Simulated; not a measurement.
## Run report: AlGaAs2, geometry relaxation

The run: geometry relaxation of AlGaAs2 (P3m1, 4 atoms in the cell). Method and program: DFT PBE, scalar-relativistic, plane waves, PAW, no spin polarisation.

The structure was made by a generator, so it may or may not be a known phase.

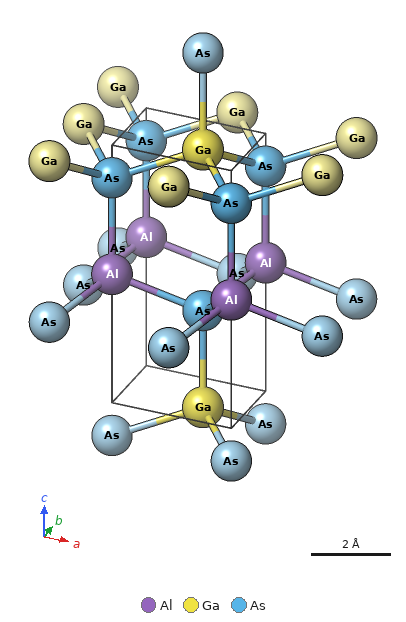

*The structure as given in the input (ball-and-stick view of the cell of the calculation, seen slightly off an axis; neighbours outside the cell are drawn fainter).*

Near neighbours in the crystal (not all of them lie inside the picture): Al has 4 As at 2.52 to 2.54 Å; Ga has 4 As at 2.53 to 2.54 Å; As has 3 Al at 2.52 Å and 1 Ga at 2.54 Å; As has 1 Al at 2.54 Å and 3 Ga at 2.53 Å.

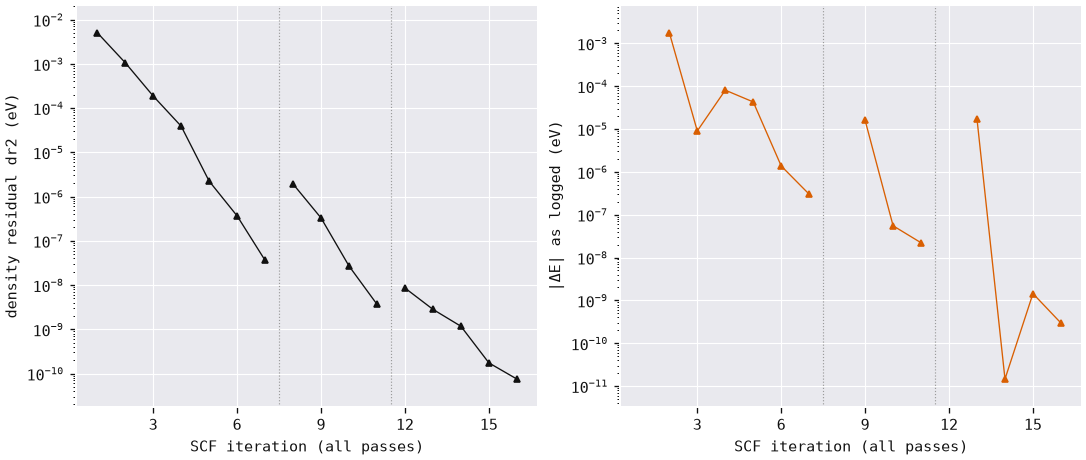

*Convergence of the self-consistent field: density residual dr2 and size of the energy change against the SCF iteration. The dotted lines part the SCF passes of the relaxation: geometry steps, rejected trials and re-solves on a re-selected basis.*

The passes take 7, 4 and 5 iterations.

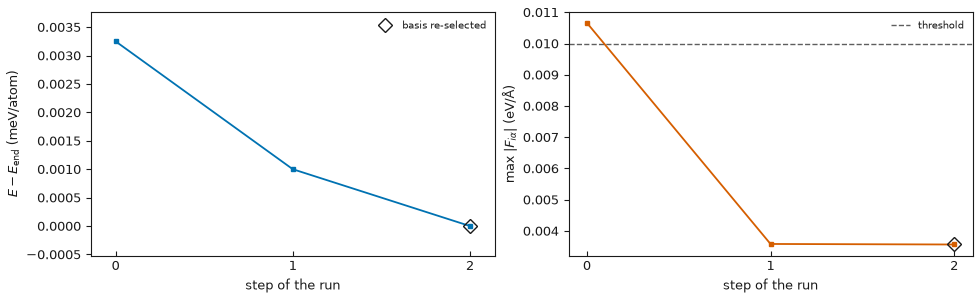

*Progress of the relaxation, step by step (the first geometry is step 0 here and step 1 in the log).*

No atom moves by more than 0.005 Å relative to the cell. The space group stays P3m1 (No. 156). After 1 geometry step the energy has fallen by next to nothing (0.0 meV per atom). The largest force component goes from 0.011 to 0.0036 eV/Å. The pressure goes from −3.26 to −3.26 GPa. A last SCF at the same geometry on a re-selected plane-wave basis shifts the energy by next to nothing (0.0 meV per atom). (Atoms are counted from 1 in the order of the input.)

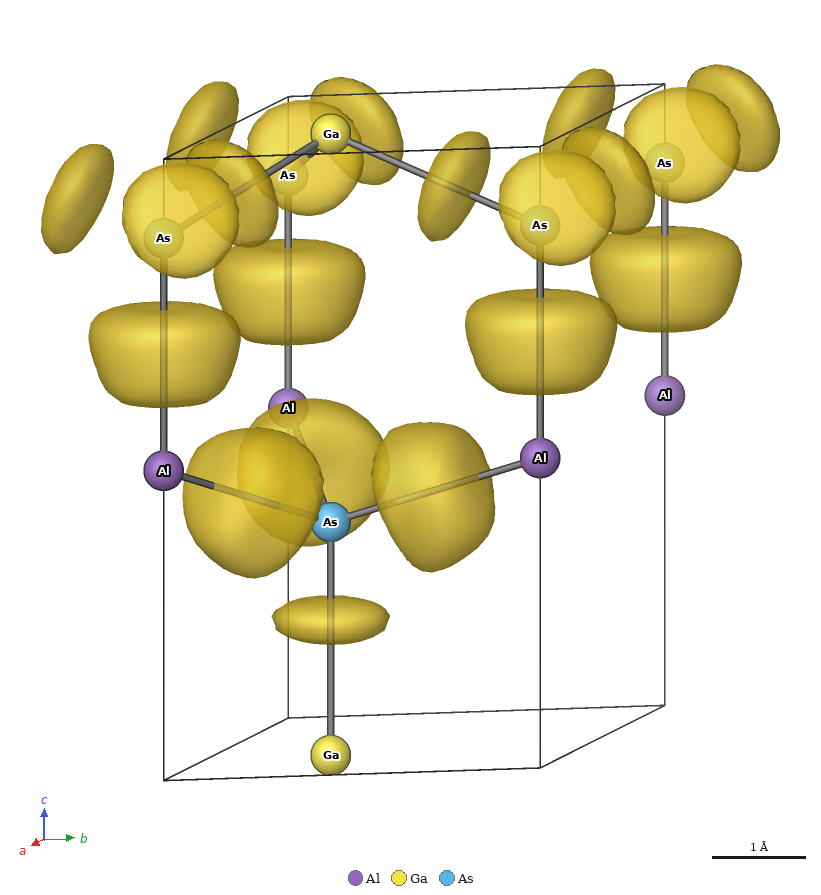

*Isosurface of the electron localisation function at 0.7 (yellow), seen slightly off an axis. Core shells and regions of very low density are left out. Sticks mark near contacts. The outline is the cell set on symmetry axes.*

Values along the shortest contacts: Al–As (2.52 Å): the ELF peaks at about 0.95 between the atoms, which marks localised, shared-pair bonding. Ga–As (2.53 Å): the ELF peaks at about 0.80 between the atoms (a covalent bond). Core electrons are frozen (PAW), so the fields are smoothed inside the atomic spheres.

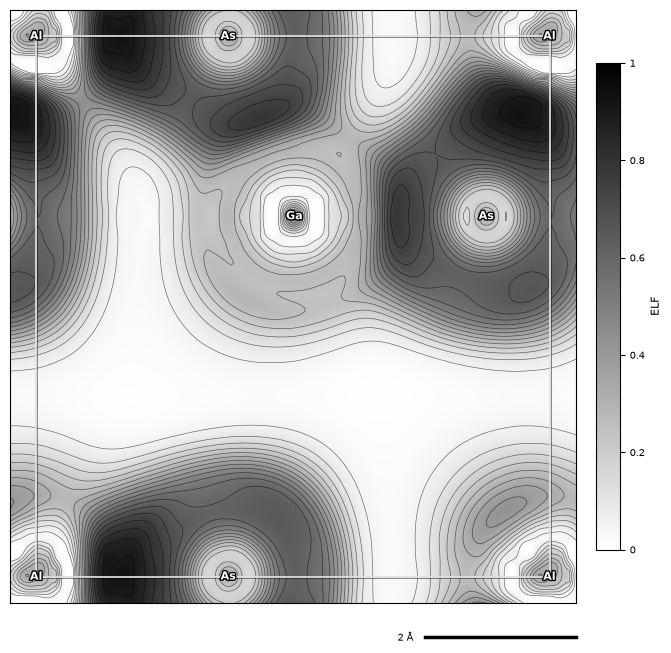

*ELF on the (110) plane of the conventional cell.*

Atoms in the plane: Al, Ga and As.

The input that produced these results follows, with the program's output.

### Input file
```yaml
crystal:
  lattice:
    - [4.1265769173, 2.94e-08, 0.0]
    - [-2.0632884841, 3.5737204263, 0.0]
    - [0.0, 0.0, 6.7850864275]
  atoms:
    - { symbol: Al, position: [0.0, 0.0, 0.4986270282] }
    - { symbol: Ga, position: [0.6666666667, 0.3333333333, 0.0005825847] }
    - { symbol: As, position: [0.6666666667, 0.3333333333, 0.3756655678] }
    - { symbol: As, position: [0.0, 0.0, 0.8731248193] }
basis:
  ecutwfc: 420
kpoints:
  mp_grid: { grid: [12, 12, 4] }
hamiltonian:
  xc: pbe
scf:
  occupations: { method: gaussian, width: 0.02 }
output:
  forces: true
  stress: true
  eigenvalues: true
  write_density: true
  write_potential: true
  elf: true
  volumetric_format: npy
relax:
  adjacent_minimum: "off"
  f_tol: 0.01
  max_steps: 30
  cell: { stress_tol: 0.1, fix: [volume] }
```

Command:
```bash
dft run input.yaml --threads 1 --pin off --max-ram 3072MiB --backend cpu --events-out ev --progress --plain --runs-dir out
```

### The program's output
```
Engine: dft, x86_64-unknown-linux-gnu
Pseudopotentials: kind: paw
Pseudopotential: Al, paw, valence charge 3, recommended cutoff 420 eV (normal), Al.paw
Pseudopotential: Ga, paw, valence charge 13, recommended cutoff 420 eV (normal), Ga.paw
Pseudopotential: As, paw, valence charge 15, recommended cutoff 420 eV (normal), As.paw
Functional definition: PBE
  parameter kappa = 0.804
  parameter beta = 0.06672455060314922
  exchange = pbe_x(kappa = kappa, mu = beta*pi^2/3)
  correlation = pbe_c(beta = beta)
Crystal: 4 atoms, lattice volume = 100.061 Å³
Basis set: ecut = 420 eV, 1967 PW (Γ), exchange–correlation on 60×60×96 points (8 copies of the dense FFT grid, shifted against one another)
Bands: 28, of which v1, the nominal top of the filled ones, is band 23 counted from 1 (22 counted from 0)
Symmetry: 6 space group operations
Space group: P3m1 (ITA 156), of the structure as read, at distance tolerance 4.6e-5 Å
k-points: 69 of 576 (time reversal used)
Non-local potential: Al, projectors of the file, l = 0: 2, l = 1: 2, l = 2: 1
Non-local potential: Ga, projectors of the file, l = 0: 2, l = 1: 2, l = 2: 3, l = 3: 1
Non-local potential: As, projectors of the file, l = 0: 2, l = 1: 2, l = 2: 3, l = 3: 1
PAW form: soft (Blöchl's): semilocal exchange-correlation on the pseudo side does not see the compensation charge
PAW one-centre angular grid: Al, 110 points (default); XC on 64 Gauss nodes
PAW one-centre angular grid: Ga, 590 points (default); XC on 64 Gauss nodes
PAW one-centre angular grid: As, 590 points (default); XC on 64 Gauss nodes
Initial density: superposition of atomic densities (neutral atoms: chi_scale 0, normalization atom), corrected by the library's trained network
Initial wavefunctions: pseudopotential atomic-orbital guess
Functional: x = pbe(κ = 0.804, μ = 0.2195149727645171), c = pbe(β = 0.06672455060314922)
SCF iter   1: F=—  HF=-14034.373296 eV  |F-HF|=—  |Δ(HF+E_count)|=         —  Δρ=1.55e-3  dr2=5.06e-3  ethr=1.77e-3  ⟨swp⟩=6.4  Hψ=8520  notcnv=0
preconditioner: auto → Resta (q_TF=auto, 2.397 Å⁻¹)  ε∞=3.4  [insulator: Δε(μ)=0.279 eV  Ē_g=12.158 eV  σ=0.020 eV  W_gap=1.00  n_scr=22 (ndim 8)  ℏωp=18.9 eV  f_vac=0.062  D(μ)=0.00/eV (n_scr^D=0)  ε∞_Penn≈3.4]
SCF iter   2: F=—  HF=-14034.371531 eV  |F-HF|=—  |Δ(HF+E_count)|=   1.77e-3  Δρ=8.08e-4  dr2=1.06e-3  ethr=1.10e-5  ⟨swp⟩=2.0  Hψ=3657  notcnv=0  defer=69
SCF iter   3: F=—  HF=-14034.371522 eV  |F-HF|=—  |Δ(HF+E_count)|=   9.00e-6  Δρ=4.29e-4  dr2=1.87e-4  ethr=2.30e-6  ⟨swp⟩=2.0  Hψ=2937  notcnv=0  defer=69
SCF iter   4: F=—  HF=-14034.371441 eV  |F-HF|=—  |Δ(HF+E_count)|=   8.06e-5  Δρ=1.59e-4  dr2=3.89e-5  ethr=4.06e-7  ⟨swp⟩=2.0  Hψ=2760  notcnv=0  defer=69
SCF iter   5: F=—  HF=-14034.371484 eV  |F-HF|=—  |Δ(HF+E_count)|=   4.28e-5  Δρ=4.55e-5  dr2=2.23e-6  ethr=8.46e-8  ⟨swp⟩=2.0  Hψ=3277  notcnv=0  defer=69
SCF iter   6: F=—  HF=-14034.371485 eV  |F-HF|=—  |Δ(HF+E_count)|=   1.37e-6  Δρ=1.69e-5  dr2=3.65e-7  ethr=4.85e-9  ⟨swp⟩=2.0  Hψ=3450  notcnv=0  defer=69
SCF iter   7: F=-14034.371485 eV  HF=-14034.371485 eV  |F-HF|=1.06e-7  |Δ(HF+E_count)|=   3.00e-7  Δρ=6.22e-6  dr2=3.61e-8  ethr=2.17e-10  ⟨swp⟩=11.6  Hψ=16772  notcnv=0
SCF 1 converged in 7 iterations: F = -14034.371485 eV  dr2 = 3.61e-8
  Residual-converged pass: ⟨swp⟩=1.0  Hψ=2210  notcnv=0  max |occ|·‖R‖ = 7.0e-9 eV (tolerance 1.0e-8 eV)  dr2=3.61e-8  dr2_onsite=1.19e-8  max |Δocc| = 7.3e-34
  greatest PAW one-centre occupation: 0.999 electrons in one spin orbital (limit 2), on the As atom at site 3 (counted from 0), in its partial waves of l = 2
relax step   1: F+E_penalty+E_count = -14034.37148521 eV  Δ(F+E_penalty+E_count) = +0.000e0 eV  max|allowed force component| = 1.066e-2 eV/Å  Δτ_max = 0.0000 Å  P = -3.257 GPa  Ω = 100.061 Å³  fix = [volume]  reactions: volume -3.257 GPa  (7 SCF iters, dr2 threshold 1.00e-7 eV, accepted)
Initial density: handed on by an earlier stage of this run
Initial wavefunctions: those handed on with the density
iter 1 solved again at ethr=3.67e-9 eV; its pass at ethr=3.10e-3 eV (dr2=1.69e-6 eV) is discarded
SCF iter   1: F=—  HF=-14034.371478 eV  |F-HF|=—  |Δ(HF+E_count)|=         —  Δρ=4.67e-5  dr2=1.92e-6  ethr=3.67e-9  ⟨swp⟩=2.2  Hψ=9557  notcnv=0
preconditioner: auto → Resta (q_TF=auto, 2.397 Å⁻¹)  ε∞=3.4  [insulator: Δε(μ)=0.295 eV  Ē_g=12.150 eV  σ=0.020 eV  W_gap=1.00  n_scr=22 (ndim 8)  ℏωp=18.9 eV  f_vac=0.057  D(μ)=0.00/eV (n_scr^D=0)  ε∞_Penn≈3.4]
SCF iter   2: F=—  HF=-14034.371494 eV  |F-HF|=—  |Δ(HF+E_count)|=   1.59e-5  Δρ=2.28e-5  dr2=3.28e-7  ethr=3.67e-9  ⟨swp⟩=2.0  Hψ=2307  notcnv=0
SCF iter   3: F=—  HF=-14034.371494 eV  |F-HF|=—  |Δ(HF+E_count)|=   5.51e-8  Δρ=5.87e-6  dr2=2.69e-8  ethr=7.12e-10  ⟨swp⟩=2.0  Hψ=2762  notcnv=0
SCF iter   4: F=-14034.371494 eV  HF=-14034.371494 eV  |F-HF|=4.44e-10  |Δ(HF+E_count)|=   2.21e-8  Δρ=1.74e-6  dr2=3.67e-9  ethr=1.54e-11  ⟨swp⟩=7.0  Hψ=10523  notcnv=0
SCF 2 converged in 4 iterations: F = -14034.371494 eV  dr2 = 3.67e-9
relax step   2: F+E_penalty+E_count = -14034.37149372 eV  Δ(F+E_penalty+E_count) = -8.511e-6 eV  max|allowed force component| = 3.582e-3 eV/Å  Δτ_max = 0.0009 Å  P = -3.256 GPa  Ω = 100.061 Å³  energy of the carried Pulay correction = +1.191e-17 eV  fix = [volume]  reactions: volume -3.256 GPa  (4 SCF iters, dr2 threshold 7.10e-9 eV, accepted)
Initial wavefunctions: pseudopotential atomic-orbital guess (no wavefunctions were taken with the density)
iter 1 solved again at ethr=1.56e-7 eV; its pass at ethr=3.10e-3 eV (dr2=7.19e-5 eV) is discarded
SCF iter   1: F=—  HF=-14034.371481 eV  |F-HF|=—  |Δ(HF+E_count)|=         —  Δρ=2.94e-6  dr2=8.56e-9  ethr=1.56e-7  ⟨swp⟩=2.7  Hψ=12702  notcnv=0
eigensolver tolerance schedule: the retry pair's looser diagonalisation over-reported the residual by 8401.63 of it (diagonalisation noise at 0.74 of the residual, at the tolerance the schedule requests for it); recorded, not acted on — ethr = c·dr2/N_el stays at c = 1.0e-1
SCF iter   2: F=—  HF=-14034.371498 eV  |F-HF|=—  |Δ(HF+E_count)|=   1.69e-5  Δρ=1.57e-6  dr2=2.82e-9  ethr=1.86e-11  ⟨swp⟩=3.0  Hψ=4377  notcnv=0
SCF iter   3: F=—  HF=-14034.371498 eV  |F-HF|=—  |Δ(HF+E_count)|=  1.46e-11  Δρ=9.02e-7  dr2=1.17e-9  ethr=6.13e-12  ⟨swp⟩=2.0  Hψ=2399  notcnv=0
SCF iter   4: F=—  HF=-14034.371498 eV  |F-HF|=—  |Δ(HF+E_count)|=   1.44e-9  Δρ=3.24e-7  dr2=1.74e-10  ethr=2.55e-12  ⟨swp⟩=2.0  Hψ=2456  notcnv=0
SCF iter   5: F=-14034.371498 eV  HF=-14034.371498 eV  |F-HF|=2.36e-11  |Δ(HF+E_count)|=  2.96e-10  Δρ=2.97e-7  dr2=7.50e-11  ethr=1.00e-12  ⟨swp⟩=6.0  Hψ=8604  notcnv=0
SCF 3 converged in 5 iterations: F = -14034.371498 eV  dr2 = 7.50e-11
relax step   3: F+E_penalty+E_count = -14034.37149785 eV  Δ(F+E_penalty+E_count) = -4.131e-6 eV  max|allowed force component| = 3.565e-3 eV/Å  Δτ_max = 0.0000 Å  P = -3.256 GPa  Ω = 100.061 Å³  fix = [volume]  reactions: volume -3.256 GPa  stress off target by 3.48e-3 GPa on what of the cell is left free  SCF on the basis re-selected at this cell (its energy is not comparable with the rows above)  (5 SCF iters)
basis re-selected at this cell: Δ(F+E_penalty+E_count) = -4.131e-6 eV, ΔP = +0.000 GPa vs the last step (what re-selecting the basis moved, of the pressure what is left beyond the Pulay correction that the steps carried, after the strain that the cell walked since its last selection, with what the two solves' SCF thresholds leave and, on support functions, any second-order correction that the steps lacked; it is no measure of the basis error at this ecutwfc). This SCF's stress stands 3.48e-3 GPa from its target on what of the cell is left free (relax.cell.stress_tol is 1.00e-1 GPa) and its largest allowed force component is 3.57e-3 eV/Å (relax.f_tol is 1.00e-2 eV/Å): within both
SCF converged after 5 iterations
Free energy (F): -14034.371498 eV
Harris-Foulkes:  -14034.371498 eV  (|F-HF|=2.36e-11)
Internal energy: -14034.371498 eV  (E = F + TS)
E sigma→0 (E₀):  -14034.371498 eV
Fermi energy:    6.344332 eV
--- Per-component energies (eV) ---
  E_band       = -632.853166
  E_kinetic    = 340.985869
  E_local      = -6595.258712  (includes V_loc(G=0)·N_el)
  E_nonlocal   = -905.791941
  E_hartree    = 3361.323736
  E_xc         = -264.932570
  E_vxc        = -242.408255  (∫ρ·V_xc dr)
  E_paw        = -6127.767411  (= ΣΔE_a)
  E_vpaw       = 46.972113  (= ΣTr[D̂ρ^β])
  E_aug_tail   = -0.000094  (compensation charges beyond the density's cutoff)
  E_ewald      = -3842.930375
  E_smearing   = -0.000000  (= −TS)
  E_closure    = -0.000000  (closes the sum)
  Σ components = -14034.371498   (vs F -14034.371498, Δ=0.00e0)
--- Forces (eV/Å), atoms counted from 1 ---
  atom   1  Al    -0.00000000    -0.00000000    -0.00122593
  atom   2  Ga    -0.00000000     0.00000000    -0.00230971
  atom   3  As     0.00000000     0.00000000    -0.00003130
  atom   4  As    -0.00000000    -0.00000000     0.00356452
  max |Σ_I F_I| component: 2.43e-6 eV/Å
--- Stress (GPa, compression-positive) ---
       -3.257684       0.000000       0.000000
        0.000000      -3.257684       0.000000
        0.000000       0.000000      -3.252461
  P = ⅓ Tr σ = -3.2559 GPa (-32.559 kbar)
--- Band table (eV; the first three rows and the last of 69) ---
  k-point 0: bands = ["-28.6799", "-28.6799", "-28.6605", "-28.6605", "-28.6605", "-28.5481", "-28.5376", "-28.5376", "-28.5191", "-28.5191", "-8.3821", "-8.3515", "-8.3515", "-8.3032", "-8.3032", "-5.6060", "-4.2628", "0.4541", "5.1748", "5.1748", "6.0202", "6.1963", "6.1963", "6.4915", "7.4910", "9.8642", "9.8642", "10.2215"]
  k-point 1: bands = ["-28.6798", "-28.6798", "-28.6605", "-28.6605", "-28.6605", "-28.5481", "-28.5375", "-28.5375", "-28.5191", "-28.5191", "-8.3820", "-8.3515", "-8.3515", "-8.3032", "-8.3032", "-5.4662", "-4.5287", "1.0293", "4.3640", "5.2868", "5.2868", "6.0246", "6.0246", "7.1924", "8.1667", "10.0394", "10.0394", "10.2379"]
  k-point 2: bands = ["-28.6798", "-28.6798", "-28.6605", "-28.6605", "-28.6605", "-28.5481", "-28.5375", "-28.5375", "-28.5191", "-28.5191", "-8.3820", "-8.3515", "-8.3515", "-8.3032", "-8.3032", "-5.1677", "-4.9401", "2.1723", "2.8146", "5.4965", "5.4965", "5.7583", "5.7583", "7.5067", "8.1807", "10.4163", "10.4163", "10.6358"]
  k-point 68: bands = ["-28.6794", "-28.6793", "-28.6607", "-28.6607", "-28.6600", "-28.5475", "-28.5378", "-28.5377", "-28.5186", "-28.5185", "-8.4034", "-8.3495", "-8.3372", "-8.3063", "-8.3047", "-3.9021", "-3.7759", "0.0703", "0.9420", "2.9391", "3.0094", "4.7986", "4.8518", "8.0930", "8.7527", "10.5880", "11.1463", "12.2004"]
--- Relaxed structure (2 steps of the walk, 2 accepted, 1 SCFs on fresh bases) ---
  F+E_penalty+E_count = -14034.37149785 eV   max|allowed force component| = 3.565e-3 eV/Å   (the final SCF, on the basis selected at the relaxed cell)
  cell:  # Å, volume = 100.0612 Å³
    - [4.12615797106107, 2.9390580153795015e-8, 7.752849339014022e-21]
    - [-2.0630790109835235, 3.573357608271253, -1.5505698486723292e-20]
    - [1.2747551912443689e-20, -2.207940685805925e-20, 6.786464334291082]
  atoms:
    - { symbol: Al, position: [-2.7755575615617416e-17, -1.3979325182492805e-21, 0.4986500019449152] }
    - { symbol: Ga, position: [0.6666666666666667, 0.33333333333333326, 0.0005427349225658039] }
    - { symbol: As, position: [0.6666666666666667, 0.33333333333333326, 0.3757917720633287] }
    - { symbol: As, position: [-2.775557561568362e-17, 6.6525283351026585e-21, 0.8730154910691904] }
```

### Trajectory as extended XYZ (Å, eV, eV/Å), 3 frames, from step=1 to step=3
```
4
Lattice="4.1266 0.0000 0.0000 -2.0633 3.5737 0.0000 0.0000 0.0000 6.7851" Properties=species:S:1:pos:R:3:forces:R:3 step=1 energy=-14034.37148 pressure_GPa=-3.26
Al    0.0000    0.0000    3.3832    0.0000   0.0000  -0.0008
Ga    2.0633    1.1912    0.0040    0.0000   0.0000  -0.0070
As    2.0633    1.1912    2.5489    0.0000   0.0000   0.0107
As    0.0000    0.0000    5.9242    0.0000   0.0000  -0.0028
4
Lattice="4.1262 0.0000 0.0000 -2.0631 3.5734 0.0000 0.0000 0.0000 6.7865" Properties=species:S:1:pos:R:3:forces:R:3 step=2 energy=-14034.37149 pressure_GPa=-3.26
Al    0.0000    0.0000    3.3841    0.0000   0.0000  -0.0012
Ga    2.0631    1.1911    0.0037    0.0000   0.0000  -0.0023
As    2.0631    1.1911    2.5503    0.0000   0.0000   0.0000
As    0.0000    0.0000    5.9247    0.0000   0.0000   0.0036
4
Lattice="4.1262 0.0000 0.0000 -2.0631 3.5734 0.0000 0.0000 0.0000 6.7865" Properties=species:S:1:pos:R:3:forces:R:3 step=3 energy=-14034.37150 pressure_GPa=-3.26
Al    0.0000    0.0000    3.3841    0.0000   0.0000  -0.0012
Ga    2.0631    1.1911    0.0037    0.0000   0.0000  -0.0023
As    2.0631    1.1911    2.5503    0.0000   0.0000   0.0000
As    0.0000    0.0000    5.9247    0.0000   0.0000   0.0036
```

### Summary

| quantity | value |
| --- | --- |
| outcome | converged |
| space group (tolerance 0.01 Å) | P3m1 (156) |
| electrons treated | 46 |
| free energy | −14034.3715 eV |
| Fermi energy | 6.344 eV |
| gap on the k-point mesh | 0.30 eV |
| pressure | −3.26 GPa |
| final volume | 100.06 Å³ |
| largest force (length of the vector) at the end | 0.004 eV/Å |
| final cell | a = 4.126 Å, b = 4.126 Å, c = 6.786 Å, α = 90.00°, β = 90.00°, γ = 120.00° |
| hardware | 1 thread of Intel Xeon (Sapphire Rapids), 128 GiB of memory available, shared host |
| wall time | 55 s |
| peak memory | 0.52 GiB |
